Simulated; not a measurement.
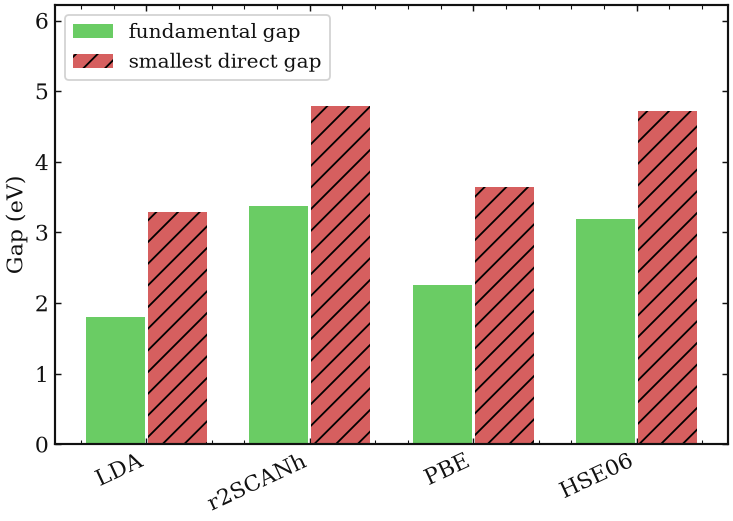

Gaps of KH, space group Pm-3m, 2 atoms in the cell, CsCl type, at several levels of theory on one cell (plane waves and PAW; edges over the mesh and the special points).

### How does the gap depend on the level, and does its kind change?

In rising order: LDA 1.80 eV, PBE 2.25 eV, HSE06 3.19 eV and r2SCANh 3.38 eV. It is indirect at every level.

Timing: 4 timed runs behind this (inputs of 2 atoms) needed 1.4 to 59 s of wall time each, on 2 threads of Intel Xeon at 2.5 GHz (Skylake/Cascade Lake). The hosts were shared, and the program was a development build.
